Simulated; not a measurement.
# Run report: HfBr$_{4}$, density-of-states calculation

- system: HfBr$_{4}$ (10 atoms in the cell)
- method: DFT with r2SCAN, PAW plane waves, no spin polarisation

The structure is a generated one, with these elements put on the sites of a known structure type; it need not be a known phase. Figures and captions count atoms from 1; the log counts them from 0 in places.

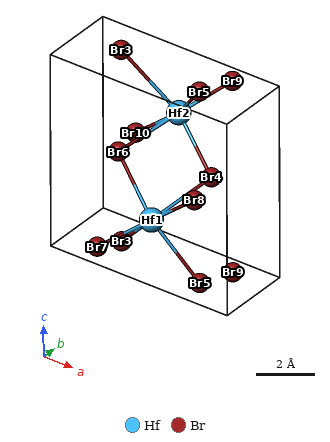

*The structure as given in the input (ball-and-stick view of the cell of the calculation, seen slightly off an axis; atoms are numbered from 1 in the order of the input).*

### Summary

```tsv
quantity	value
outcome	converged
space group (tolerance 0.01 Å)	P1 (1)
electrons treated	108
free energy	−53823.2116 eV
Fermi energy	4.739 eV
gap on the k-point mesh	3.05 eV
pressure	0.92 GPa
largest force (length of the vector)	4.907 eV/Å
hardware	1 thread of an Arm (aarch64) CPU, shared host
wall time	3.3 min
peak memory	1.2 GiB
```

### Notes

Spin–orbit coupling is left out, which matters for Hf.

### Input file
```yaml
crystal:
  lattice:
    - [6.65058303, 0.02619523, -0.05585326]
    - [0.03054201, 7.80207981, -0.02161931]
    - [-2.17886992, -0.02555324, 6.38097127]
  atoms:
    - { symbol: Hf, position: [0.470465, 0.341539, 0.238938] }
    - { symbol: Hf, position: [0.521511, 0.692306, 0.748531] }
    - { symbol: Br, position: [0.228599, 0.581641, 0.992004] }
    - { symbol: Br, position: [0.725651, 0.624453, 0.498638] }
    - { symbol: Br, position: [0.718494, 0.422785, 0.984068] }
    - { symbol: Br, position: [0.270746, 0.382106, 0.515935] }
    - { symbol: Br, position: [0.224851, 0.132141, 0.051795] }
    - { symbol: Br, position: [0.780865, 0.116554, 0.499944] }
    - { symbol: Br, position: [0.780915, 0.844193, 0.978647] }
    - { symbol: Br, position: [0.22894, 0.852573, 0.505683] }
kpoints:
  mp_grid: { grid: [3, 3, 3], shift: [0.5, 0.0, 0.5] }
magnetization:
  spin_polarized: false
scf:
  occupations: { method: gaussian, width: 0.0143 }
  lower_state_search: "off"
  max_iter: 200
hamiltonian:
  pseudopotentials: { kind: paw }
  xc: r2scan
basis:
  ecutwfc: 500
  fft_grid_basis: typed
output:
  forces: true
  stress: true
  eigenvalues: true
  populations: true
  elf: true
  write_potential: true
  volumetric_format: npy
  dos:
    e_range: [-12, 8]
    de: 0.05
    projected: { site_lists: { Br: [Br], Hf: [Hf] } }
  write_density: true
checkpoint:
  read: saved_state
```

Run as:
```bash
dft run input.yaml --threads 1 --pin off --max-ram 2560MiB --backend cpu --events-out ev --progress --plain --runs-dir out
```

### The program's output
```
Engine: dft, aarch64-unknown-linux-gnu
Pseudopotentials: kind: paw
Pseudopotential: Hf, paw, valence charge 26, recommended cutoff 500 eV (meta_gga), Hf.paw
Pseudopotential: Br, paw, valence charge 7, recommended cutoff 500 eV (meta_gga), Br.paw
Functional definition: r2SCAN
  parameter k0 = 0.174
  parameter k1 = 0.065
  parameter a1 = 4.9479
  exchange = r2scan_x(k0 = k0, k1 = k1, a1 = a1)
  correlation = r2scan_c
Crystal: 10 atoms, lattice volume = 330.141 Å³
Basis set: ecut = 500 eV, 8367 PW (Γ), exchange–correlation on 200×240×200 points (64 copies of the dense FFT grid, shifted against one another)
Bands: 65, of which v1, the nominal top of the filled ones, is band 54 counted from 1 (53 counted from 0)
Symmetry: 1 space group operations
Space group: P1 (ITA 1), of the structure as read, at distance tolerance 6.9e-5 Å
k-points: 14 of 27 (time reversal used)
Non-local potential: Hf, projectors of the file, l = 0: 3, l = 1: 2, l = 2: 2, l = 3: 3
Non-local potential: Br, projectors of the file, l = 0: 2, l = 1: 2, l = 2: 2
PAW form: soft (Blöchl's): semilocal exchange-correlation on the pseudo side does not see the compensation charge
PAW frozen core: Hf, regenerated for the run's functional (the file was generated under x = pbe(κ = 0.804, μ = 0.2195149727645171), c = pbe(β = 0.06672455060314922))
PAW frozen core: Br, regenerated for the run's functional (the file was generated under x = pbe(κ = 0.804, μ = 0.2195149727645171), c = pbe(β = 0.06672455060314922))
PAW one-centre angular grid: Hf, 974 points (default); XC on 160 Gauss nodes
PAW one-centre angular grid: Br, 302 points (default); XC on 160 Gauss nodes
Initial density: read from a saved state, or passed on in memory by an earlier SCF of this step, an earlier step, the calling program or the single point that the run made first
Initial wavefunctions: pseudopotential atomic-orbital guess
Functional: x = r2scan, c = r2scan; τ floored in thin density (d = 2e-4 eV/Å³)
iter 1 solved again at ethr=1.40e-6 eV; its pass at ethr=3.10e-3 eV (dr2=1.51e-3 eV) is discarded
SCF iter   1: F=-53823.210705 eV  HF=-53823.208304 eV  |F-HF|=2.40e-3  |Δ(HF+E_count)|=         —  Δρ=4.83e-4  dr2=1.46e-3  dr2_τ=3.06e-4  ethr=1.40e-6  ⟨swp⟩=3.6  Hψ=6569  notcnv=0
preconditioner: auto → Resta (q_TF=auto, 2.265 Å⁻¹)  ε∞=3.8  [insulator: Δε(μ)=3.050 eV  Ē_g=11.693 eV  σ=0.014 eV  W_gap=1.00  n_scr=64 (ndim 8)  ℏωp=19.6 eV  f_vac=0.104  D(μ)=0.00/eV (n_scr^D=0)  ε∞_Penn≈3.8]
SCF iter   2: F=-53823.211275 eV  HF=-53823.211260 eV  |F-HF|=1.54e-5  |Δ(HF+E_count)|=   2.96e-3  Δρ=2.56e-4  dr2=3.88e-4  dr2_τ=6.41e-5  ethr=1.35e-6  ⟨swp⟩=2.0  Hψ=1456  notcnv=0
SCF iter   3: F=-53823.211386 eV  HF=-53823.211397 eV  |F-HF|=1.09e-5  |Δ(HF+E_count)|=   1.37e-4  Δρ=7.53e-5  dr2=3.97e-5  dr2_τ=3.23e-6  ethr=3.59e-7  ⟨swp⟩=2.0  Hψ=1498  notcnv=0
SCF iter   4: F=-53823.211545 eV  HF=-53823.211548 eV  |F-HF|=2.82e-6  |Δ(HF+E_count)|=   1.51e-4  Δρ=4.32e-5  dr2=1.19e-5  dr2_τ=9.17e-7  ethr=3.68e-8  ⟨swp⟩=2.0  Hψ=1666  notcnv=0
SCF iter   5: F=-53823.211550 eV  HF=-53823.211550 eV  |F-HF|=8.12e-7  |Δ(HF+E_count)|=   2.02e-6  Δρ=1.99e-5  dr2=2.20e-6  dr2_τ=3.71e-7  ethr=1.10e-8  ⟨swp⟩=2.0  Hψ=1618  notcnv=0
SCF iter   6: F=-53823.211551 eV  HF=-53823.211551 eV  |F-HF|=1.89e-7  |Δ(HF+E_count)|=   1.23e-6  Δρ=6.52e-6  dr2=1.69e-7  dr2_τ=1.85e-8  ethr=2.04e-9  ⟨swp⟩=2.9  Hψ=1616  notcnv=0
SCF iter   7: F=-53823.211551 eV  HF=-53823.211551 eV  |F-HF|=9.79e-9  |Δ(HF+E_count)|=   2.21e-7  Δρ=1.46e-6  dr2=1.05e-8  dr2_τ=1.65e-9  ethr=9.26e-11  ⟨swp⟩=11.8  Hψ=7284  notcnv=0
SCF 1 converged in 7 iterations: F = -53823.211551 eV  dr2 = 1.05e-8
  greatest PAW one-centre occupation: 0.999 electrons in one spin orbital (limit 2), on the Hf atom at site 0 (counted from 0), in its partial waves of l = 3
SCF converged after 7 iterations
Free energy (F): -53823.211551 eV
Harris-Foulkes:  -53823.211551 eV  (|F-HF|=9.79e-9)
Internal energy: -53823.211551 eV  (E = F + TS)
E sigma→0 (E₀):  -53823.211551 eV
Fermi energy:    4.738638 eV
--- Per-component energies (eV) ---
  E_band       = -967.704603
  E_kinetic    = 1908.749033
  E_local      = -20254.392227  (includes V_loc(G=0)·N_el)
  E_nonlocal   = -1935.352680
  E_hartree    = 8985.726212
  E_xc         = -2568.894616
  E_vxc        = -1496.614447  (∫ρ·V_xc dr)
  E_paw        = -32063.442889  (= ΣΔE_a)
  E_vpaw       = 2763.785269  (= ΣTr[D̂ρ^β])
  E_aug_tail   = -0.000003  (compensation charges beyond the density's cutoff)
  E_vtau       = 74.669536  (kinetic-family band-sum trace: ∫τ·v_τ [+ j·A + Jᵃ·Aᵃ] dr)
  E_ewald      = -7894.981876
  E_core_change = -0.622506  (= ΣΔE_core)
  E_smearing   = -0.000000  (= −TS)
  E_closure    = 0.000000  (closes the sum)
  Σ components = -53823.211551   (vs F -53823.211551, Δ=0.00e0)
--- Forces (eV/Å), atoms counted from 1 ---
  atom   1  Hf     1.24773305     0.38771609     1.70629941
  atom   2  Hf    -2.57520063    -3.55309092    -2.19706027
  atom   3  Br     0.82513382     0.45506158    -0.06765185
  atom   4  Br     0.11670819    -0.27955765    -0.40235179
  atom   5  Br    -0.50050920    -0.96422798     0.72301798
  atom   6  Br     0.58778667     0.17987505    -0.40469927
  atom   7  Br    -0.30839419    -1.00193744    -0.69398806
  atom   8  Br    -0.98591373     1.36048057    -1.28014270
  atom   9  Br     1.79625776     2.94156995     2.57453636
  atom  10  Br    -0.20360002     0.47414269     0.04201977
  max |Σ_I F_I| component: 3.19e-5 eV/Å
--- Stress (GPa, compression-positive) ---
        0.474281       1.581739       2.287742
        1.581738       2.036672       3.093781
        2.287743       3.093781       0.253623
  P = ⅓ Tr σ = 0.9215 GPa (9.215 kbar)
--- Band table (eV; the first three rows and the last of 14) ---
  k-point 0: bands = ["-60.9830", "-60.5448", "-28.9753", "-28.9151", "-28.8399", "-28.6927", "-28.5967", "-28.5093", "-11.8579", "-11.4800", "-11.3028", "-11.1910", "-10.9944", "-10.8810", "-10.7692", "-9.7297", "-9.4100", "-9.4073", "-9.4032", "-9.3947", "-9.3903", "-9.3681", "-9.3543", "-8.9738", "-8.9692", "-8.9374", "-8.9215", "-8.9137", "-8.8989", "-8.8661", "-1.0358", "-0.7693", "-0.3776", "-0.2550", "-0.1158", "0.0159", "0.1357", "0.4285", "0.5480", "0.8295", "0.9359", "1.0549", "1.2577", "1.3143", "1.4778", "1.6962", "1.9595", "2.0119", "2.1475", "2.3402", "2.4692", "2.5409", "3.0319", "3.1147", "6.3526", "6.4560", "6.6003", "6.7679", "6.8732", "7.2075", "7.8228", "8.0234", "8.4503", "8.7418", "9.5610"]
  k-point 1: bands = ["-60.9830", "-60.5448", "-28.9753", "-28.9151", "-28.8399", "-28.6926", "-28.5967", "-28.5093", "-11.7882", "-11.4932", "-11.3295", "-11.1999", "-10.9927", "-10.9204", "-10.7651", "-9.7308", "-9.4099", "-9.4073", "-9.4032", "-9.3947", "-9.3915", "-9.3682", "-9.3540", "-8.9738", "-8.9691", "-8.9374", "-8.9220", "-8.9138", "-8.8990", "-8.8659", "-0.9367", "-0.8420", "-0.3710", "-0.1555", "-0.1076", "0.1600", "0.2127", "0.3604", "0.5059", "0.6148", "0.8415", "1.0081", "1.3362", "1.4069", "1.4760", "1.7494", "1.8433", "2.0223", "2.2547", "2.3272", "2.4171", "2.5108", "3.0602", "3.0966", "6.2944", "6.4483", "6.5747", "6.7709", "6.8416", "7.1509", "7.7223", "7.9565", "8.6636", "8.7996", "9.9607"]
  k-point 2: bands = ["-60.9830", "-60.5448", "-28.9753", "-28.9151", "-28.8399", "-28.6927", "-28.5967", "-28.5093", "-11.8909", "-11.4566", "-11.2971", "-11.1922", "-10.9869", "-10.8837", "-10.7607", "-9.7271", "-9.4100", "-9.4073", "-9.4032", "-9.3946", "-9.3901", "-9.3664", "-9.3566", "-8.9738", "-8.9692", "-8.9374", "-8.9207", "-8.9137", "-8.8989", "-8.8682", "-1.1243", "-0.9485", "-0.4447", "-0.2571", "-0.0368", "0.0816", "0.2720", "0.3836", "0.6095", "0.7924", "0.9021", "1.0067", "1.2314", "1.3675", "1.4907", "1.6610", "1.8999", "2.0990", "2.1515", "2.4720", "2.5589", "2.6213", "3.0153", "3.2124", "6.2992", "6.4376", "6.5391", "6.7694", "6.8757", "7.1165", "7.8410", "8.1273", "8.6543", "8.8356", "9.1789"]
  k-point 13: bands = ["-60.9830", "-60.5448", "-28.9753", "-28.9151", "-28.8399", "-28.6927", "-28.5967", "-28.5093", "-11.7871", "-11.4773", "-11.2919", "-11.2240", "-11.0631", "-10.8713", "-10.7777", "-9.7376", "-9.4100", "-9.4073", "-9.4032", "-9.3952", "-9.3903", "-9.3675", "-9.3553", "-8.9738", "-8.9692", "-8.9374", "-8.9213", "-8.9140", "-8.8990", "-8.8663", "-1.0096", "-0.4784", "-0.3480", "-0.2089", "-0.0215", "0.0984", "0.2731", "0.3528", "0.5876", "0.6488", "0.8289", "1.0200", "1.1664", "1.3721", "1.5345", "1.6656", "1.8999", "1.9278", "2.0807", "2.1252", "2.3721", "2.5391", "2.9463", "3.0329", "6.3222", "6.4797", "6.6047", "6.7649", "6.9288", "7.1655", "7.8321", "8.2033", "8.4325", "8.6760", "10.2125"]
--- Löwdin populations: 10 sites ---
  site symbol       q [e]
     0     Hf     25.0653
     1     Hf     25.2059
     2     Br      7.2464
     3     Br      7.1385
     4     Br      7.2128
     5     Br      7.2000
     6     Br      7.0436
     7     Br      7.4054
     8     Br      6.9539
     9     Br      7.1510
  spilling = 0.003491 (of n_electrons = 108.000000)
```

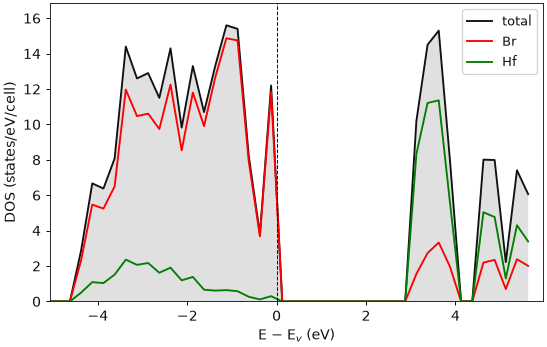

*Density of states (projected on Löwdin-orthogonalised atomic shells), with energies from the valence-band top.*

There is a gap of 3.05 eV on the k-point mesh.

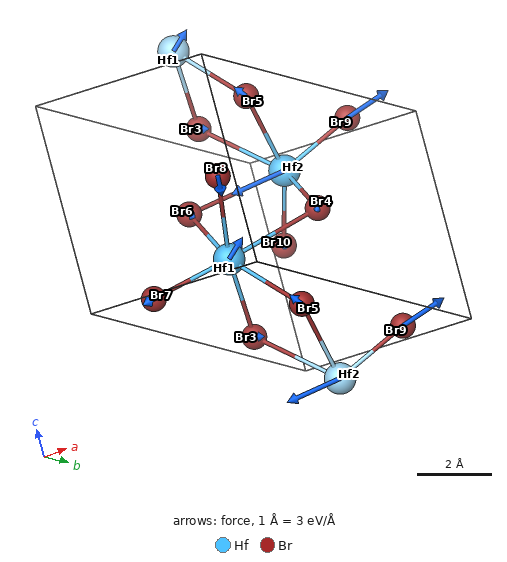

*Forces on the atoms as blue arrows (ball-and-stick view of the cell of the calculation, seen at an oblique angle; neighbours outside the cell are drawn fainter; atoms are numbered from 1 in the order of the input).*

The largest act on Hf2 (4.91 eV/Å); Br9 (4.30 eV/Å); Hf1 (2.15 eV/Å); Br8 (2.11 eV/Å). The geometry is not a stationary point of this energy.

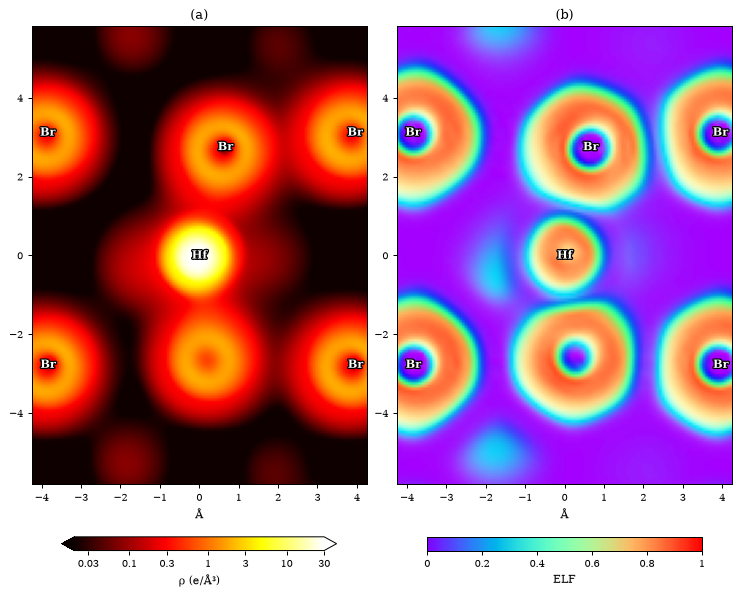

*(a) valence electron density; (b) electron localisation function on the (11̄0) plane of the conventional cell.*

Atoms in the plane: Hf and Br. Away from the nuclei the density in this plane falls to 0.004 e/Å³ at its lowest. The strong features right at Hf lie inside the PAW spheres (semicore, d or f shells) and say nothing about bonding. In a PAW calculation such maps are meaningful between the atoms, not at the nuclei.

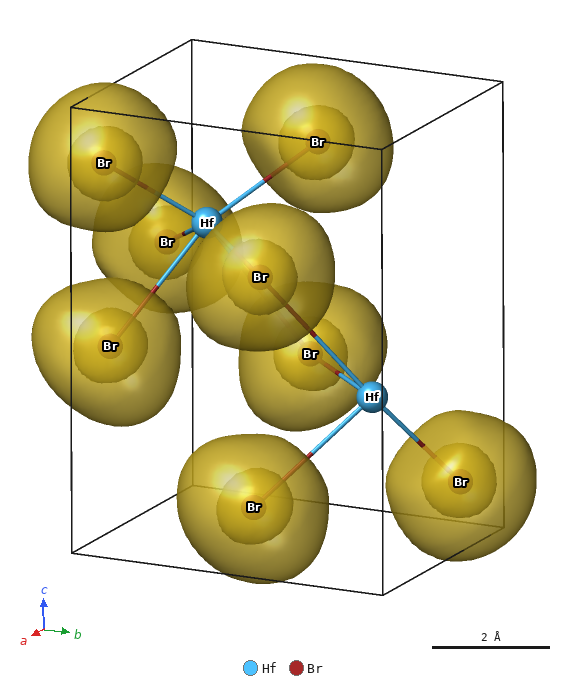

*Isosurface of the electron localisation function at 0.75 (yellow), seen slightly off an axis. Core shells and regions of very low density are left out. Sticks mark near contacts. The outline is the cell set on symmetry axes.*

Values along the shortest contacts: Hf–Br (2.24 Å): the ELF is about 0.45 at the midpoint. Hf–Br (2.36 Å): the ELF is about 0.45 at the midpoint.
